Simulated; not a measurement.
System: Ti.

Method: a formula put on the sites of a structure type, uncorrected energy per atom over the elements' standard states (H N O F Cl as gases), plane-wave PAW DFT, cell and atoms relaxed at 0 K and 0 GPa, spin start parallel or as listed, metals to 4 meV/atom. Level: PBEsol, no spin polarisation.

wave cutoff 420 eV.

The names give the starting types; a cell can relax into another structure.

What does the calculation give for the energy above the element's standard state of each starting structure type? The cases: simple cubic; beta-tin type; indium (bct); diamond type; alpha-mercury type; grey arsenic (A7).

The same space group, volume and energy are reached by indium (bct), alpha-mercury type and grey arsenic (A7) (No. 225). The lowest are indium (bct), alpha-mercury type and grey arsenic (A7), which are equal within what the calculation resolves; the next, beta-tin type, is 0.364 eV/atom higher. In rising order: indium (bct) (0.056), alpha-mercury type (0.056), grey arsenic (A7) (0.056), beta-tin type (0.420), simple cubic (0.841), diamond type (2.392), in eV/atom. The volume per atom, in Å³, is 17.46 for simple cubic, 16.65 for beta-tin type, 16.68 for indium (bct), 20.98 for diamond type, 16.68 for alpha-mercury type and 16.68 for grey arsenic (A7). The final space group number is 221 for simple cubic, 141 for beta-tin type, 225 for indium (bct), 227 for diamond type, 225 for alpha-mercury type and 225 for grey arsenic (A7).

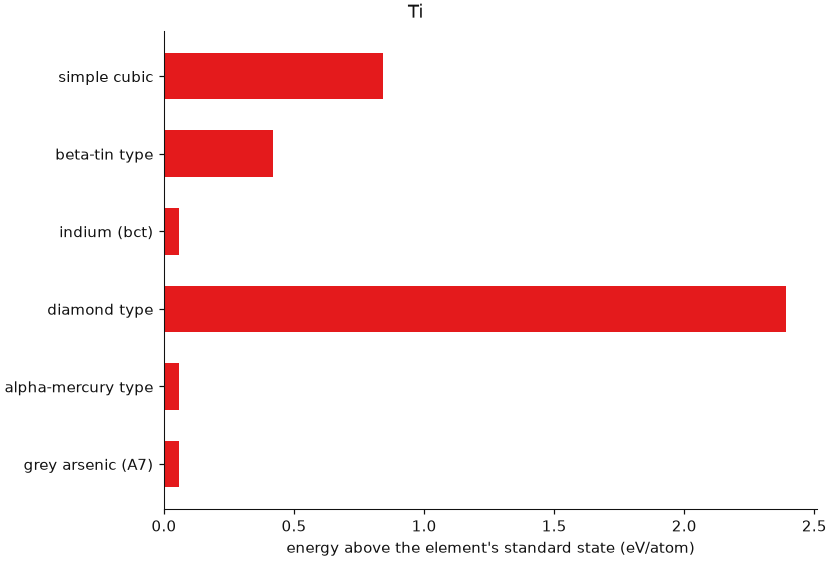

Caveats: no spin polarisation, a magnetic state may lie lower.

Cost: 6 timed runs behind this (PBEsol cell relaxation) needed 5.4 to 82 s of wall time each (median 11 s), on one thread (processor not recorded). The program was a development build.
